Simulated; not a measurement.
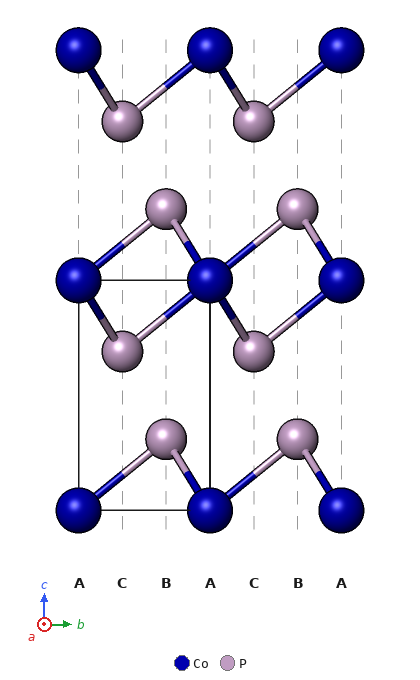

The picture looks along a close-packed row of the hexagonal mesh; c points upwards. The dashed lines mark the three columns A (0, 0), B (1/3, 2/3) and C (2/3, 1/3). The sequence starts with the first layer at or above the cell's origin.

CoP₂: coordinates from a relaxation at fixed volume with DFT PBEsol, scalar-relativistic, plane waves, PAW; the starting structure was generated, so it need not be a known form of this composition.

Question: List the layers of one repeat.

Answer: Co(A) – P(B) – P(C) (three layers in 4.64 Å).

Question: How are the P layers alone stacked?

Answer: P layers alone: BC, the hexagonal type.

Question: Which positions between or in the P layers do the other atoms fill?

Answer: Co: one octahedral site, counted in one hexagonal cell. One of the two gaps between P layers is empty, 1.77 Å wide.

The PBEsol fixed-volume relaxation behind this (3 atoms in its input) took 6.8 s of wall time on 4 threads (processor not recorded). The program was a development build.
